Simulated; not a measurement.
# PrSb: what the fields show

Input

```
crystal:
  lattice:
    - [0.0, 3.2207393855, 3.2207393855]
    - [3.2207393855, 0.0, 3.2207393855]
    - [3.2207393855, 3.2207393855, 0.0]
  atoms:
    - { symbol: Pr, position: [0.5, 0.5, 0.5] }
    - { symbol: Sb, position: [0.0, 0.0, 0.0] }
basis:
  ecutwfc: 660
kpoints:
  mp_grid: { grid: [16, 16, 16] }
hamiltonian:
  xc: pbe
  pseudopotentials:
    kind: paw
    paw: { Pr: "pseudopotentials/pbe/nc/lanthanide_3plus/Pr.nc.paw" }
scf:
  occupations: { method: gaussian, width: 0.1 }
output:
  forces: true
  stress: true
  eigenvalues: true
  write_density: true
  write_potential: true
  elf: true
  volumetric_format: npy
relax:
  adjacent_minimum: "off"
  f_tol: 0.01
  max_steps: 80
  cell: { stress_tol: 0.05 }
```

Launched as:

```sh
dft run input.yaml --threads 1 --pin off --max-ram 2560MiB --backend cpu --events-out ev --progress --plain --runs-dir out
```

Below, planes, directions and counts refer to the conventional cell (a = 6.43 Å, b = 6.43 Å, c = 6.43 Å, α = 90.00°, β = 90.00°, γ = 90.00°).

Space group Fm-3m; a structure generated by program, which may or may not match a known phase; computed without spin polarisation; no Hubbard U on the f states and no spin–orbit coupling.

These are results of DFT PBE, scalar-relativistic, plane waves, PAW; 4f electrons in the core of a trivalent norm-conserving potential, not measurements.

Core electrons are replaced by pseudopotentials, and the valence fields are smoothed inside the atomic spheres.

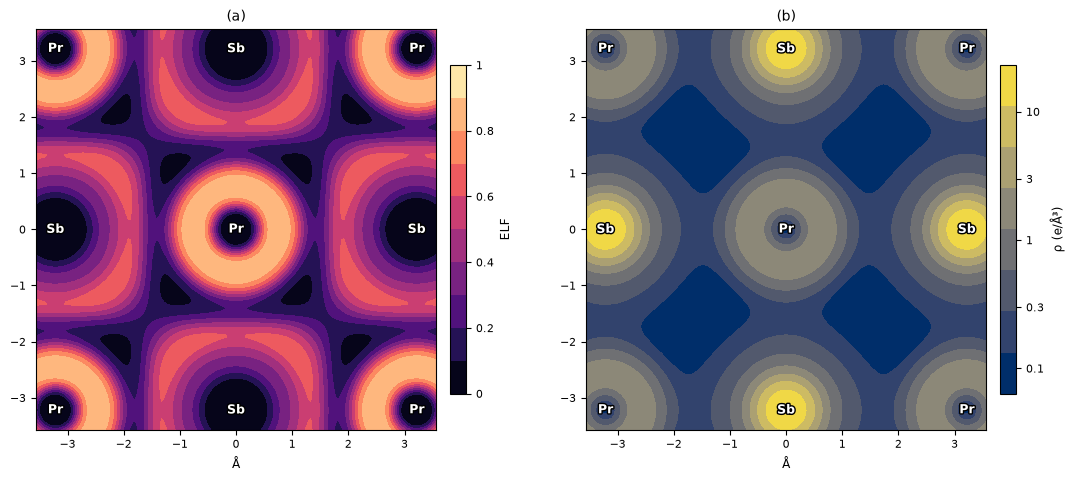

Figure 1. (a) electron localisation function; (b) valence pseudo-density on the (001) plane of the conventional cell.

Read the bonding off the picture.

- The plane passes through Pr and Sb nuclei.
- Pr–Sb (3.22 Å): ρ at the midpoint is about 0.2 e/Å³; the ELF peaks at about 0.60 in the valence shell of Sb, 1.3 Å from its nucleus, and drops to about 0.20 between the two atoms; no shared electron pair shows on this line.
- Between the atoms the lowest density in this plane is 0.06 e/Å³.
- The features right at Pr lie inside the core regions, where the map follows smoothed inner orbitals and isn't to be read closely.

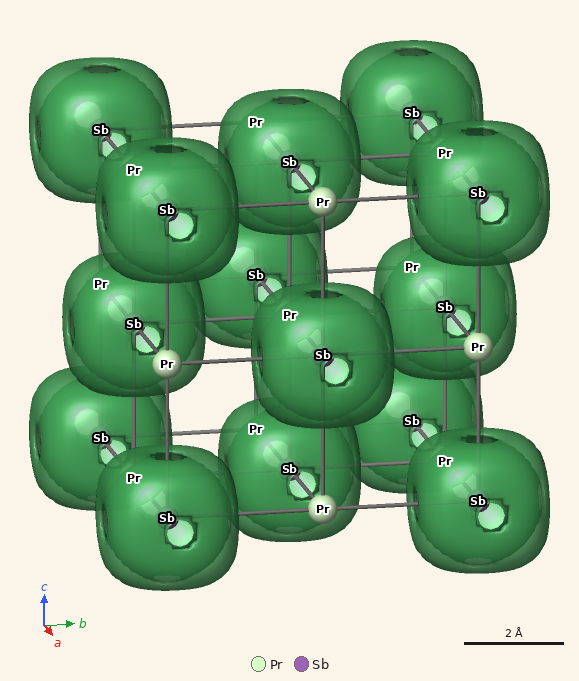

Figure 2. Isosurface of the electron localisation function at 0.6 (green), seen slightly off an axis. Only the valence region is drawn (cores and ρ < 0.01 e/Å³ removed). Sticks mark near contacts.

What do the ELF domains correspond to?

At this value the surface marks out four regions wrapped around Sb (the valence shell of each), counted in one cell of 8 atoms. Regions shared between cells count once.

Does the calculation give a band gap?

It has no gap at the Fermi level at this level of theory.

The PBE cell relaxation behind this (2 atoms in its input) took 2.6 min of wall time on one thread of Intel Xeon at 2.5 GHz (Skylake/Cascade Lake), with a peak memory of 0.6 GiB. The host was shared with other jobs. The program was a development build.
